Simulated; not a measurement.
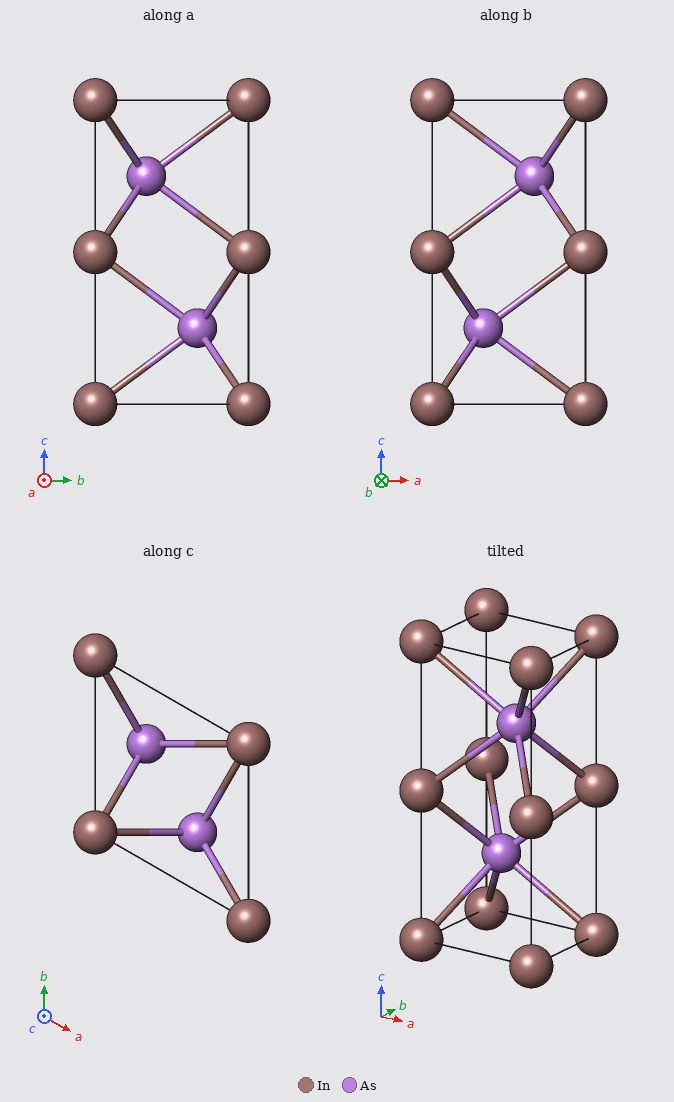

Shown here is a ball-and-stick view of the crystal, taken along the a axis, along the b axis, along the c axis and slightly off an axis. The lines enclose the conventional unit cell; boundary atoms appear with their images.

Lattice parameters: a = 4.017 Å, b = 4.017 Å, c = 6.901 Å, α = 90.00°, β = 90.00°, γ = 120.00°. Put a along x and b in the xy plane.

**Turn the picture into a POSCAR file.**

```
In As
1.0
     4.017    0.000    0.000
    -2.009    3.479    0.000
     0.000    0.000    6.901
In As
2 2
Direct
  0.0000 0.0000 0.0000
  0.0000 0.0000 0.5000
  0.3333 0.6667 0.2500
  0.6667 0.3333 0.7500
```

It goes back to a structure type filled with these elements by a generator (whether the compound takes this form wasn't checked). This is the structure after a relaxation with DFT, PBE, plane waves, PAW.

Run time: the PBE relaxation behind this (4 atoms in its input) took 23 s (wall time) on 2 threads of Arm Neoverse V2, with a peak memory of 0.47 GiB. The host was shared, so the time is rough. The program was a development build.
